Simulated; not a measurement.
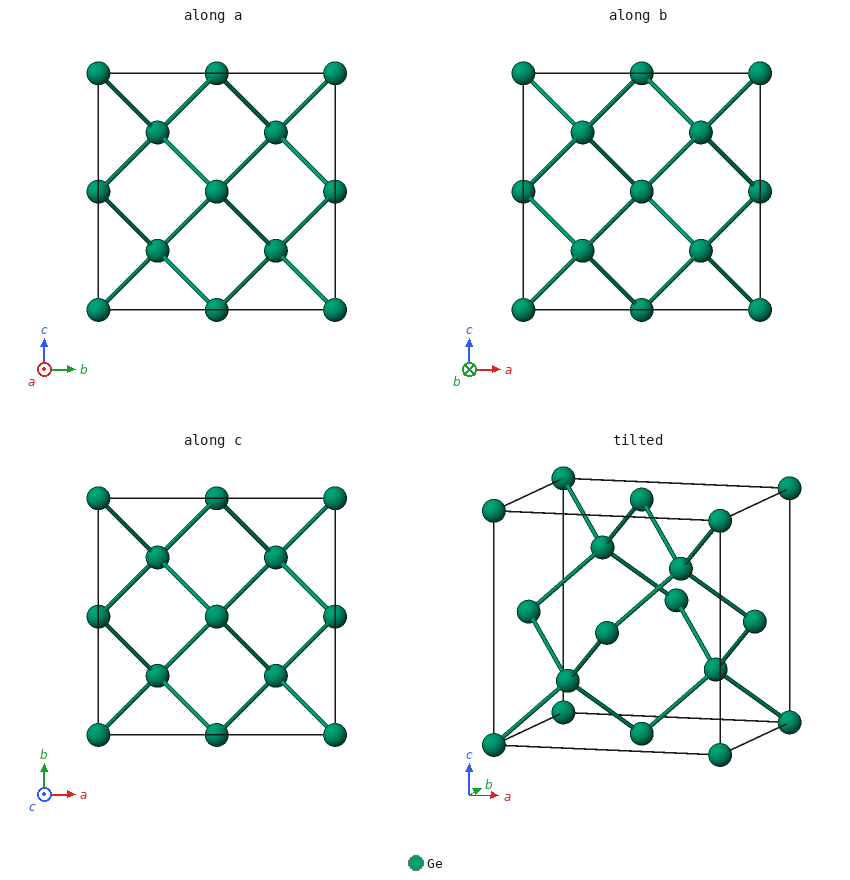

We look at a ball-and-stick model of the crystal along the a axis, along the b axis, along the c axis and slightly off an axis. Thin lines show the conventional unit cell, with boundary atoms drawn in all their periodic places.

Lattice parameters: a = 5.947 Å, b = 5.947 Å, c = 5.947 Å, α = 90.00°, β = 90.00°, γ = 90.00°.

> Write down what is shown as a table of Wyckoff sites.

Space group Fd-3m:1 (No. 227).
| atom | site | x | y | z |
| --- | --- | --- | --- | --- |
| Ge | 8a | 0.0000 | 0.0000 | 0.0000 |

Provenance: a measured structure from the Crystallography Open Database. The cell was then strained or its atoms displaced on purpose. It was relaxed at fixed volume with DFT PBE, scalar-relativistic, plane waves, PAW.

At this level of theory the run's own cell isn't at rest (stretched, at -4 GPa), so its distances can differ from those at equilibrium, the more so the softer the solid.

The PBE fixed-volume relaxation behind this (2 atoms in its input) took 71 s of wall time on one thread of Intel Xeon Platinum 8259CL (Skylake/Cascade Lake), with a peak memory of 0.82 GiB. The host was shared, and the program was a development build.
